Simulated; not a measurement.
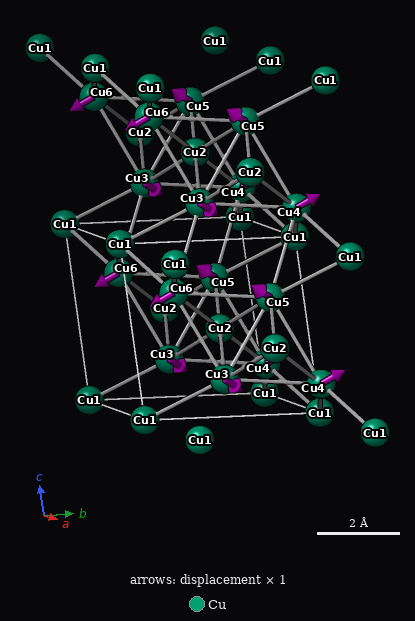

A relaxation of a crystal of Cu (built on the Hg_14 type) (coarse preliminary run). The starting structure is drawn; purple arrows show the displacements (the part carried along by the change of the cell is left out), at their true length.

The picture is a ball-and-stick view of the cell of the calculation, repeated 2 × 1 × 2 with one cell outlined, seen slightly off an axis.

Case: Hg type (P2_1/c, No. 14).

Level of theory: DFT PBE, scalar-relativistic, plane waves, PAW.

The input:
```yaml
crystal:
  lattice:
    - [4.2029104051, 0.0, 0.0]
    - [0.0, 4.5682362145, 0.0]
    - [-1.8852342276, 0.0, 4.1559770183]
  atoms:
    - { symbol: Cu, position: [0.0, 0.0, 0.0] }
    - { symbol: Cu, position: [0.0, 0.5, 0.5] }
    - { symbol: Cu, position: [0.425, 0.36, 0.265] }
    - { symbol: Cu, position: [0.575, 0.86, 0.235] }
    - { symbol: Cu, position: [0.575, 0.64, 0.735] }
    - { symbol: Cu, position: [0.425, 0.14, 0.765] }
basis:
  ecutwfc: 420
kpoints:
  mp_grid: { grid: [4, 4, 4] }
hamiltonian:
  xc: pbe
scf:
  occupations: { method: gaussian, width: 0.1 }
  lower_state_search: "off"
output:
  forces: true
  stress: true
  eigenvalues: true
relax:
  adjacent_minimum: "off"
  f_tol: 0.04
  max_steps: 70
  cell: { stress_tol: 0.4 }
```

Question: What happened in the run?

Answer: The largest moves relative to the cell, 0.73 Å, are those of Cu3, Cu4, Cu5 and Cu6. Cu4 goes along [2 3 2]. Cell: a 4.203 → 4.522 Å (+7.6 %), b 4.568 → 4.239 Å (−7.2 %), c 4.564 → 4.272 Å (−6.4 %), β 114.4° → 118.1°. Volume −9.5 %. Some distances before and after: Cu3–Cu5 3.621 → 2.656 Å, Cu1–Cu3 3.379 → 2.501 Å, Cu1–Cu4 3.261 → 2.516 Å, Cu3–Cu6 2.493 → 3.009 Å. New near contacts form: Cu1–Cu3 (3.38 → 2.50 Å), Cu1–Cu4 (3.26 → 2.52 Å), Cu1–Cu5 (3.38 → 2.50 Å), Cu1–Cu6 (3.26 → 2.52 Å). Bond angles that change, for instance: Cu4–Cu3–Cu5 126.5° → 73.6°, Cu1–Cu3–Cu4 143.0° → 179.9°, Cu2–Cu3–Cu4 92.4° → 57.8°. The space group (tolerance 0.01 Å) goes from P2_1/c (No. 14) to Fmmm (No. 69). After 6 accepted moves (8 points after the start) the energy has fallen by 2.204 eV per cell of the calculation. The largest force component goes from 0.93 to 0.019 eV/Å. The pressure goes from 9.61 to −0.08 GPa. The line search rejected the trial step at point 6 of the run, counted from 0. The SCF was repeated once at an unchanged geometry on a basis and grid sized afresh for the cell, which shifted the energy by 6.1 meV per cell of the calculation at most.

Limits of the set-up: the k-point mesh may be coarse for a cell with partly filled bands.

Run time: the PBE cell relaxation behind this (6 atoms in its input) took 2 min of wall time on one thread (processor not recorded). The program was a development build.
